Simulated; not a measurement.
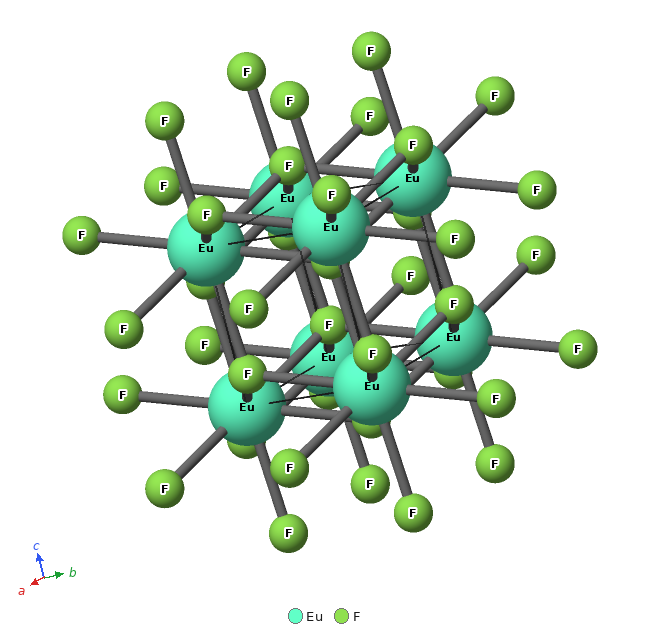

The image is a ball-and-stick drawing of a crystal, viewed slightly off an axis. Lines trace the edges of the simulation cell. Some neighbours outside the box are added.

```xyz
3
Lattice="0.0000 2.9113 2.9113 2.9113 0.0000 2.9113 2.9113 2.9113 0.0000" Properties=species:S:1:pos:R:3 pbc="T T T"
Eu    0.0000    0.0000    0.0000
F     1.4556    1.4556    1.4556
F     4.3669    4.3669    4.3669
```

All computed values are from DFT, PAW plane waves, r2SCAN. Settings: plane waves to 500 eV, k-grid 7×7×7, Fermi-Dirac smearing of 0.1 eV, collinear spins. The state is ferromagnetic.

Question: What charge does Bader's analysis assign to each element?

Answer: Eu +1.71 e; F -0.86 e.

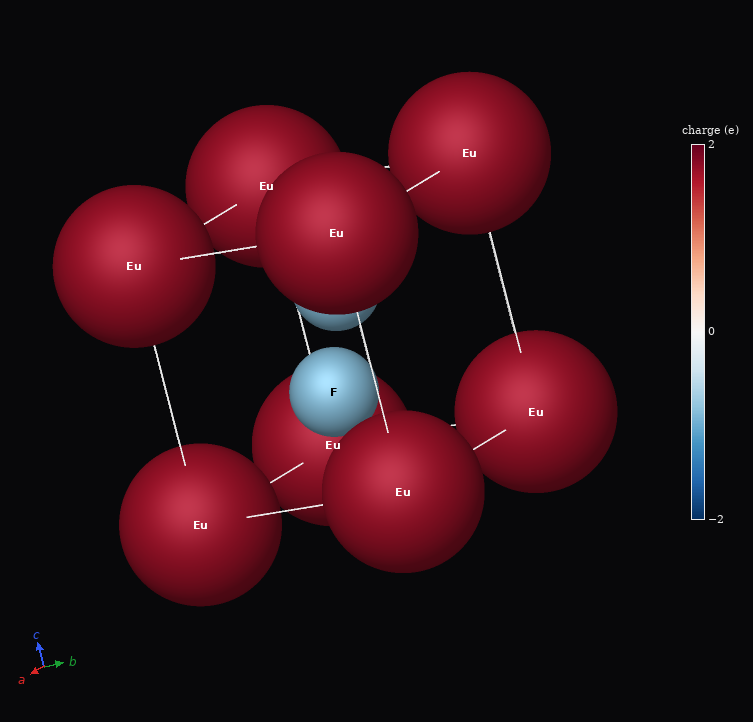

The atoms coloured by those charges.

Note that this is a generated cell, made by putting these elements into a known structure type (the compound may or may not exist in this form), and that it hasn't been relaxed. A calculation with the program used it as input.

Run time: the run behind this (3 atoms in its input) took 29 s of wall time on one thread (processor not recorded). The program was a development build.
